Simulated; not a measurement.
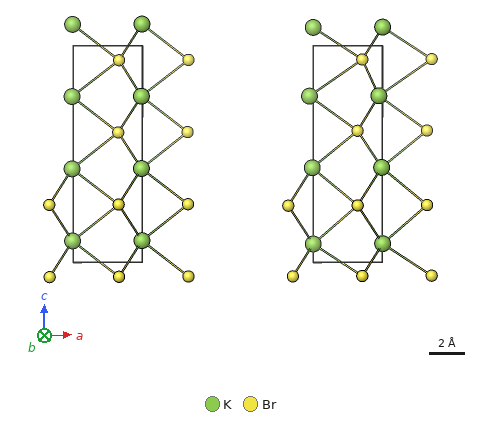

Two geometries of a crystal of KBr (a generated structure, set up in P1), drawn at one scale. One is the start of a relaxation, the other its converged end. The picture is a ball-and-stick view of the cell of the calculation, seen along the b axis.

Theory: DFT, PAW plane waves, PBE, spin-orbit. Settings: plane-wave cutoff 420 eV; k-point mesh 5 × 5 × 2; occupations fermi dirac; smearing width 0.1 eV; mesh shifted by (0.5, 0, 0); spin-orbit; potentials kind: paw_fr; atoms relaxed in a fixed cell; force threshold 0.03 eV/Å; at most 40 steps.

### Which geometry has the lower energy?

The left one is the relaxed one. The start is a swapped structure. The energy falls by 31.8 meV per atom in 2 accepted moves (3 points after the start). Largest force component: 0.58 eV/Å at the start, 0.017 eV/Å at the end. 1 step only repeated the SCF at the same geometry. The atom that moves furthest is a Br atom (0.24 Å roughly along −a). Largest moves by element: Br 0.24 Å, K 0.21 Å. The cell doesn't change. Some distances before and after: Br–K 2.969 → 3.339 Å, Br–K 3.097 → 3.394 Å, Br–K 3.710 → 3.418 Å, Br–K 3.077 → 3.344 Å. Bond angles that change, for instance: K–Br–K 118.4° → 131.1°, Br–K–Br 119.2° → 131.2°, K–Br–K 121.5° → 132.1°. The space group stays P1 (No. 1).

The run behind this (6 atoms in its input) took 2.5 min on 2 threads of Intel Xeon Platinum 8375C (Ice Lake). Command: `dft run input.yaml --threads 2 --pin off --max-ram 3584MiB --backend cpu --events-out ev --progress --plain --runs-dir out`. The host was shared, and the program was a development build.
